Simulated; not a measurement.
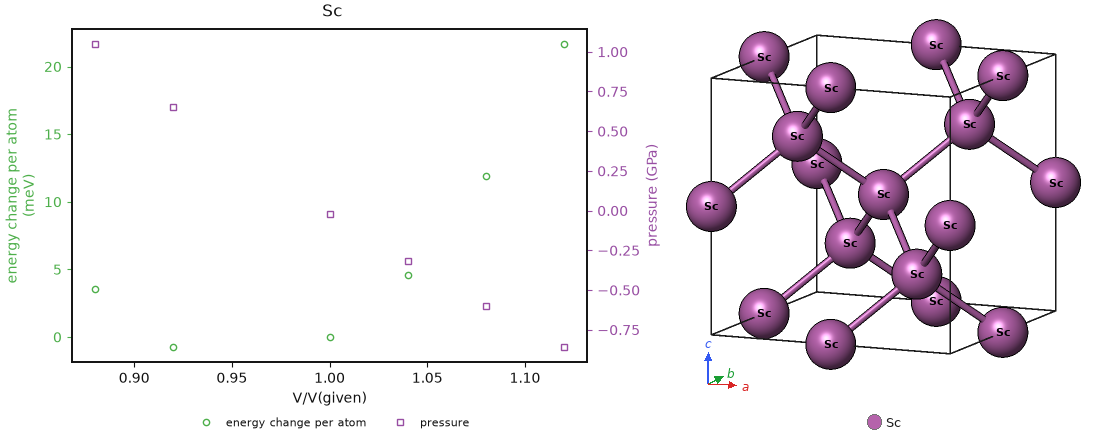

The figure shows the energy change per atom and pressure against V/V(given) for Sc, space group Fd-3m (No. 227). The conventional cell is drawn beside the plot.

Structure:
```yaml
crystal:
  lattice:
    - [0.00000, 3.39265, 3.39265]
    - [3.39265, 0.00000, 3.39265]
    - [3.39265, 3.39265, 0.00000]
  atoms:
    - { symbol: Sc, position: [0.12500, 0.12500, 0.12500] }
    - { symbol: Sc, position: [0.87500, 0.87500, 0.87500] }
```

Method: plane-wave DFT, scalar-relativistic PAW made under PBE with cores redone for the functional, no dispersion; the given relaxed cell is scaled uniformly, energy at zero smearing counts from the unscaled cell, pressure at the given Fermi-Dirac smearing is positive in compression. Level: revPBE, no spin polarisation.

- wave cutoff: 420 eV
- smearing width: 0.1 eV
- k mesh: 9×9×9

V(given) is 39.05 Å³/atom.

The point at V/V(given) 0.96 is left out of the plot. What does the calculation give there?

```json
{"V/V(given)": "0.96", "energy change per atom (meV)": "-1.83", "pressure (GPa)": "0.30"}
```

Time and hardware: 7 timed runs behind this (revPBE equation of state; inputs of 2 atoms) took 1.5 to 2.4 s of wall time each (median 2.1 s), on 2 threads of Arm Neoverse V1. The hosts were shared with other jobs. The program was a development build.
